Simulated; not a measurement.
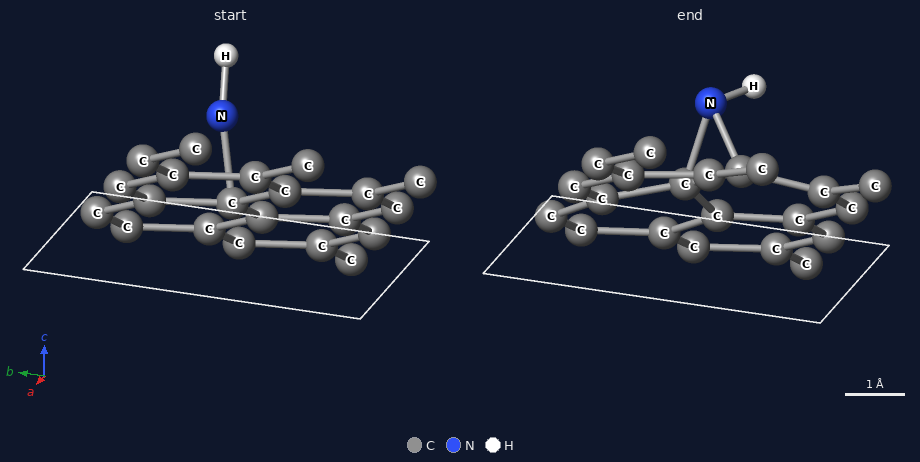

The structure of a slab of composition HC₁₈N before (left) and after (right) a relaxation, at one scale.

A ball-and-stick model of the cell of the calculation, outlined in the plane, without the vacuum (origin shifted), seen from a free direction.

It is NH on graphene monolayer, set down by a guess. The run was meant to prepare an end point of a later path (molecule hop) calculation, from a guessed geometry; whether the relaxed structure still is that end point isn't judged here.

Level of theory: DFT PBE, scalar-relativistic, plane waves, PAW. Settings: plane-wave cutoff 420 eV; k-point mesh 2 × 2 × 1; occupations fermi dirac; smearing width 0.05 eV; no spin polarisation; atoms relaxed in a fixed cell; force threshold 0.03 eV/Å; at most 60 steps.

Describe what moved and what it gained.

The largest move relative to the structure's centre is that of the H atom, 1.34 Å at 71° to the normal (−c side). By element the largest moves are H 1.34 Å, N 0.55 Å, C 0.36 Å. The cell stays as it was. Some distances before and after: C–N 1.903 → 2.464 Å, C–N 1.903 → 1.493 Å, C–C 1.424 → 1.518 Å, C–C 1.424 → 1.465 Å. New near contacts form: C–N (1.90 → 1.49 Å). Among the angles between lasting bonds that change: C–N–H 163.6° → 107.6°, C–C–N 80.9° → 112.7°, C–C–N 80.9° → 59.4°. After 11 accepted moves (12 points after the start) the energy has fallen by 3.495 eV per cell of the calculation. Largest force component: 2.6 eV/Å at the start, 0.01 eV/Å at the end. 1 step only repeated the SCF at the same geometry. The run took 35 s on 1 thread of AMD EPYC 9R45 96-Core Processor (Zen 5), on a shared host, peak memory 0.71 GiB.

Limits of the set-up: the periodic images lie only 7.4 Å apart, so the values are limited by the cell's size.
